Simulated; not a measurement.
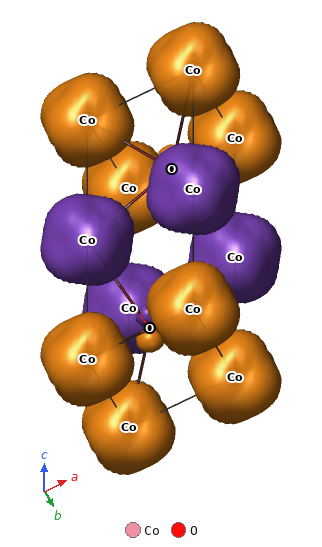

Figure. CoO. Isosurfaces of the spin density (up minus down) at +0.1 (orange) and −0.1 e/Å³ (purple), seen at an oblique angle. Sticks mark near contacts.

Space group P6₃/mmc (the run itself found P-3m1); started from the NiAs prototype, which need not be the ambient phase; computed pressure about −3 GPa in this cell; the SCF solution may not be the lowest one; the program warned that another magnetic order may lie lower; spin-polarised.

These are results of DFT PBE, scalar-relativistic, plane waves, PAW, not measurements.

```
Co O
1.0
     2.91319    0.00000    0.00000
    -1.45660    2.52290    0.00000
     0.00000    0.00000    5.18666
Co O
2 2
Cartesian
  0.0000 0.0000 0.0000
  0.0000 0.0000 2.5933
  0.0000 1.6819 1.2967
  1.4566 0.8410 3.8900
```

> Describe the spin distribution.

The largest spin moments sit on Co: +2.3 μB and −2.3 μB in one cell of 4 atoms: antiferromagnetic in this solution, which needn't be the ground state, with every nearest magnetic neighbour opposed. The cell of the calculation (4 atoms) carries 0.0 μB of net spin moment.

Time and hardware: the PBE single point behind this (4 atoms in its input) took 23 s (wall time) on 2 threads of Arm Neoverse V2, with a peak memory of 0.54 GiB. The command was `dft run input.yaml --threads 2 --pin off --max-ram 2662MiB --backend cpu --events-out ev --progress --plain --runs-dir out`. The host was shared, so the time is rough. The program was a development build.
